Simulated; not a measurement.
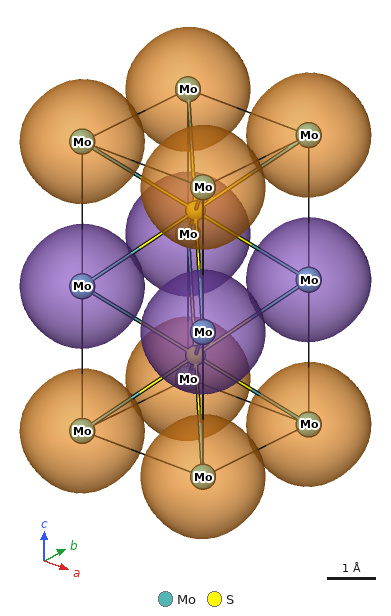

MoS. Isosurfaces of the spin density (up minus down) at +0.1 (orange) and −0.1 e/Å³ (purple), seen at an oblique angle. Sticks mark near contacts.

Space group Pm-3m (the run itself found P4/mmm); started from the CsCl (B2) prototype, which need not be the ambient phase; the SCF solution may not be the lowest one; Hubbard U of 4.38 eV on Mo d only; the program warned that a lower state may break the symmetry and another magnetic order may lie lower; spin-polarised.

These are results of an electronic-structure code, DFT r2SCAN+U, scalar-relativistic, plane waves, PAW, not measurements.

Q: Describe the spin distribution.

A: The largest spin moments sit on Mo: +3.5 μB and −3.5 μB in one cell of 4 atoms: antiferromagnetic in this solution, which needn't be the ground state, with some nearest magnetic neighbours parallel and some opposed. The cell of the calculation (4 atoms) carries 0.0 μB of net spin moment.

Cost: the r2SCAN+U single point behind this (4 atoms in its input) took 5.5 min of wall time on one thread of Intel Xeon at 2.5 GHz (Skylake/Cascade Lake), with a peak memory of 1.3 GiB. The host was shared, and the program was a development build.
